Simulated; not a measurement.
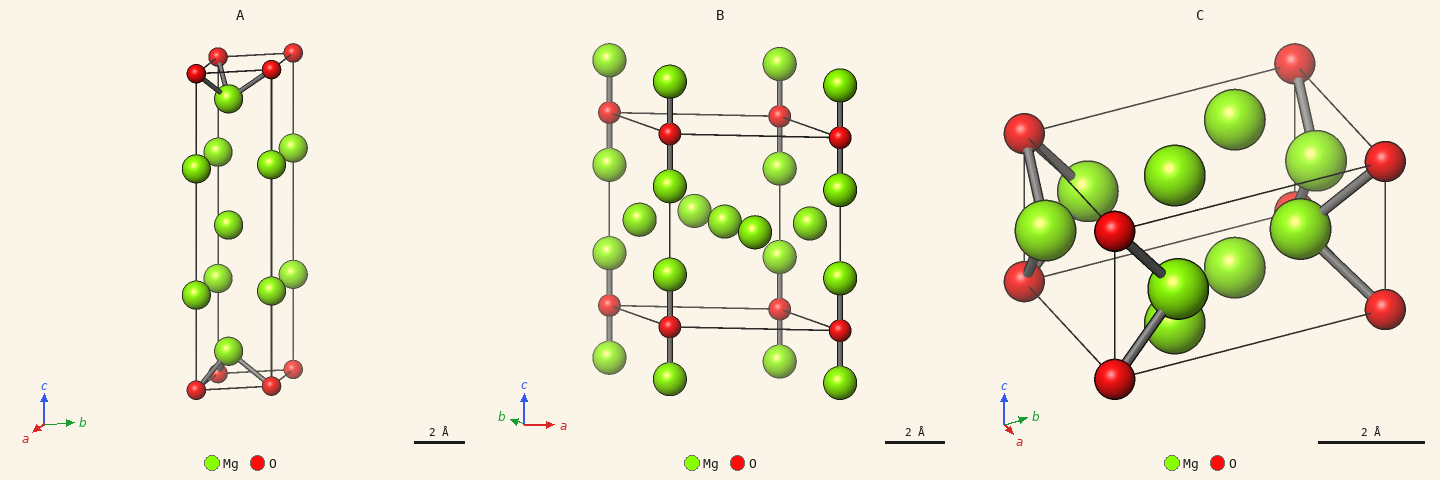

Three structures of Mg5O, each relaxed to rest (conventional cells in solid outline, small ones repeated, each panel with its own scale). Method: DFT PBE, scalar-relativistic, plane waves, PAW, without spin polarisation.

Question: Name the structure in each panel.

Answer: A: 6 atoms a cell on a primitive hexagonal lattice, P-6m2; B: 6 atoms a cell on a primitive hexagonal lattice, P6/mmm; C: 6 atoms a cell on a primitive hexagonal lattice, P-62m.

Question: Rank them by energy, lowest first.

Answer: A, then C (+198 meV/atom) and B (+541 meV/atom), energies at zero smearing.

Question: Collect the results in a table.

Answer:
| panel | structure | E − E(lowest) (meV/atom) | volume (Å³/atom) | gap (eV) |
| --- | --- | --- | --- | --- |
| A | P-6m2 | 0 | 18.2 | metal |
| C | P-62m | 198 | 21.3 | metal |
| B | P6/mmm | 541 | 34.0 | metal |

Some of these may be structure types tried for this composition rather than known phases, and the most stable form need not be among them. Gaps are taken on the k-mesh, the band path or extra points of each run.

Wall time of the runs with 6 atoms in the input: PBE cell relaxation (2 runs), 36 to 71 s each; PBE single point, 2.4 min. They ran on one thread of Intel Xeon Platinum 8259CL (Skylake/Cascade Lake). The times give a sense of scale, and aren't a controlled comparison. The hosts were shared, so the times are rough. The program was a development build.
